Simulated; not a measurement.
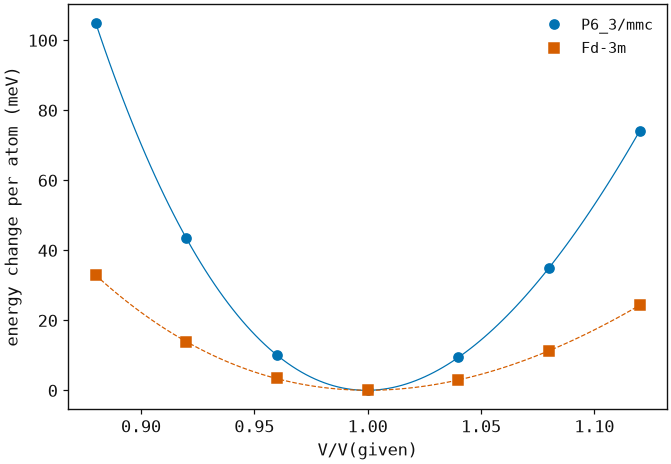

The figure shows the energy change per atom against V/V(given), with one curve for each structure, for Ti. Each energy curve has its own zero, so the curves don't rank the structures.

Method: plane-wave DFT, scalar-relativistic PAW made under PBE with cores redone for the functional, no dispersion; the given relaxed cell is scaled uniformly, energy at zero smearing counts from the unscaled cell, pressure at the given Fermi-Dirac smearing is positive in compression. Level: PBE, spin-polarised.

wave cutoff 420 eV; smearing width 0.05 eV.

Settings that differ: P6_3/mmc: k mesh 20×20×11; Fd-3m: k mesh 10×10×10; V(given) differs: P6_3/mmc 17.40 Å³/atom, Fd-3m 27.42 Å³/atom.

Order the curves by fitted bulk modulus, smallest first.

Fd-3m 23, P6_3/mmc 112 GPa.

Note: search for a lower magnetic state is off (Fd-3m).

Cost: 14 timed runs behind this (PBE equation of state; inputs of 2 atoms) needed 3.1 to 6.8 s of wall time each (median 4.8 s), on 2 to 4 threads of Arm Neoverse V1 (where recorded). Some hosts were shared, and the program was a development build.
